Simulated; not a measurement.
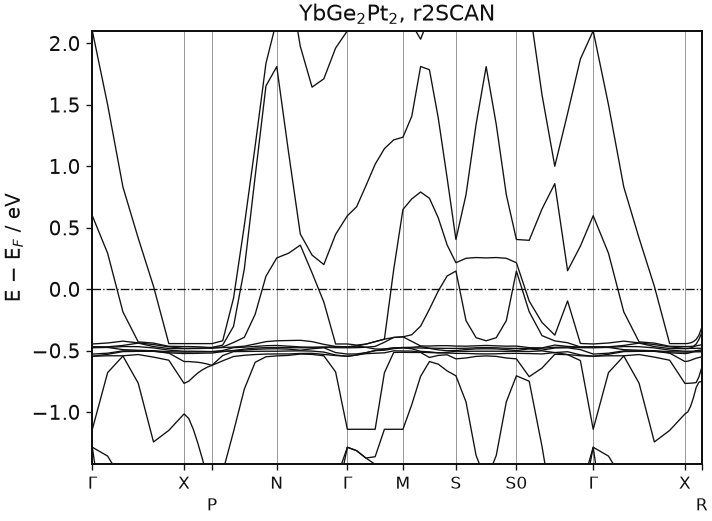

Band structure. Energies are counted from the Fermi level. The path runs straight from each named point to the next. The path has few k points, so lines between them are rough.

Which Bravais lattice do the labels of the path belong to?

A body-centred tetragonal lattice: the path Γ–X–P–N–Γ–M–S–S0–Γ–X–R runs through the special points of its Brillouin zone.

The input:

```
crystal:
  lattice:
    - [0.0, 4.333955, 0.0]
    - [4.333955, 0.0, 0.0]
    - [2.166977, 2.166977, -5.058692]
  atoms:
    - { symbol: Yb, position: [0.0, 0.0, 0.0] }
    - { symbol: Ge, position: [0.375, 0.375, 0.25] }
    - { symbol: Ge, position: [0.625, 0.625, 0.75] }
    - { symbol: Pt, position: [0.75, 0.25, 0.5] }
    - { symbol: Pt, position: [0.25, 0.75, 0.5] }
kpoints:
  mp_grid: { grid: [6, 6, 6], shift: [0, 0, 0] }
  band_path:
    path:
      - [0.0, 0.0, 0.0]
      - [0.5, 0.5, 0.5]
      - [0.5, 0.5, 0.25]
      - [0.0, 0.5, 0.0]
      - [0.0, 0.0, 0.0]
      - [0.0, 0.0, -0.5]
      - [0.0, 0.40825079, -0.2958746]
      - [0.0, 0.59174921, 0.2958746]
      - [0.0, 0.0, 0.0]
      - [0.5, 0.5, 0.5]
      - [0.40825079, 0.59174921, 0.5]
    npoints: 6
magnetization:
  spin_polarized: false
scf:
  occupations: { method: fermi_dirac }
  lower_state_search: "off"
  max_iter: 200
hamiltonian:
  pseudopotentials: { kind: paw }
  xc: r2scan
basis:
  ecutwfc: 500
  fft_grid_basis: typed
output:
  forces: true
  stress: true
  eigenvalues: true
  bader: true
  populations: true
  elf: true
  write_potential: true
  volumetric_format: npy
  dos:
    e_range: [-12, 8]
    de: 0.05
    projected: { site_lists: { Ge: [Ge], Pt: [Pt], Yb: [Yb] } }
checkpoint:
  read: saved_state
```

Metal, semiconductor or insulator?

A metal: bands cross the Fermi level along this path.

The structure was built from a prototype or by substitution, so it need not be a known phase. Spin-orbit coupling is left out, which matters for Pt and Yb.

Cost: the run behind this (5 atoms in its input) took 95 s of wall time on one thread (processor not recorded). The program was a development build.
